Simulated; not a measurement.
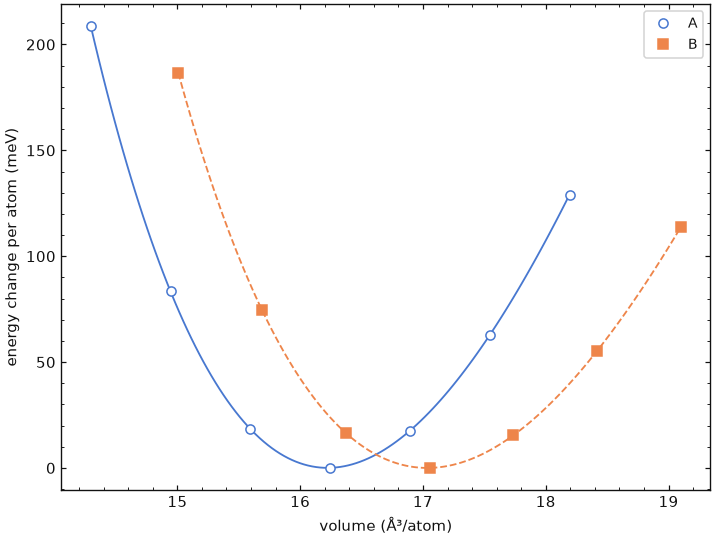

The figure compares two calculations of the energy against volume, each curve from its own zero. The first is for Pt, space group P6/mmm (No. 191).

The cell holds 3 atoms.

Method: plane-wave DFT, scalar-relativistic PAW made under PBE with cores redone for the functional, no dispersion; the given relaxed cell is scaled uniformly, energy at zero smearing counts from the unscaled cell, pressure at the given Fermi-Dirac smearing is positive in compression. Level: revPBE, no spin polarisation.

wave cutoff 420 eV; smearing width 0.1 eV; k mesh 9×9×13.

In the second, the level changes from revPBE to BLYP, each curve being scaled from that level's own relaxed cell.

> Which of A and B is the second calculation, and what did the change do?

B. The equilibrium volume rises from 16.22 to 17.04 Å³/atom (+5.1 %) and the bulk modulus falls from 222 to 187 GPa (−16 %).

V0 and the bulk modulus come from third-order Birch–Murnaghan fits.

Timing: 14 timed runs behind this (inputs of 3 atoms) needed 2.8 to 6.5 s of wall time each (median 4.2 s), on 2 threads of AMD EPYC 7R43 (Zen 3) or Intel Xeon Platinum 8375C (Ice Lake). The hosts were shared, so the times are rough. The program was a development build.
